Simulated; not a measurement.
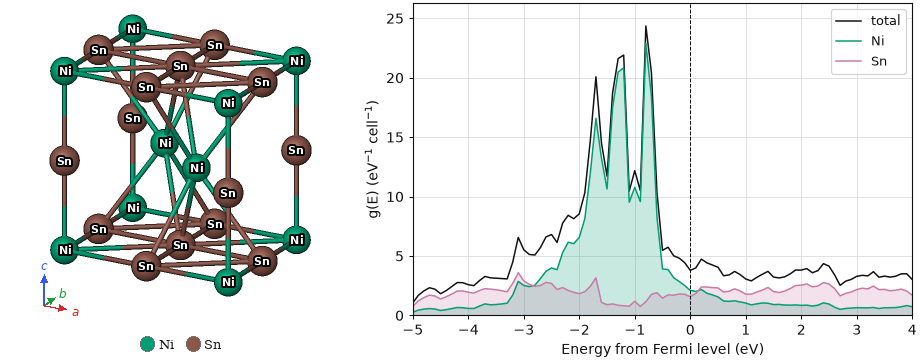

Density of states, beside the structure. Energies are counted from the Fermi level. The partial curves are projected on Löwdin-orthogonalised atomic shells.

System: Ni₃Sn₄, space group P6mm, 7 atoms in the cell.

Computed with an electronic-structure code: DFT PBE, scalar-relativistic, plane waves, PAW, no spin polarisation, 6×6×8 k mesh, Gaussian smearing of 0.1 eV.

Metal or insulator, and how many states lie at the Fermi level?

Answer. It is a metal. The density of states at the Fermi level is about 4.4 per eV and cell (mean within 0.25 eV), or 0.62 per atom.

Which states dominate at the Fermi level?

Answer. By projected weight, the states within 0.3 eV of the Fermi level are Ni (55 %) and Sn (45 %).

The run has no spin polarisation, so a magnetic state may lie lower. The structure is an invented one, so it need not be a known or stable phase.

Cost: the PBE single point behind this (7 atoms in its input) needed 60 s (wall time) on 4 threads of Arm Neoverse V1, with a peak memory of 1.1 GiB. The host was shared, and the program was a development build.
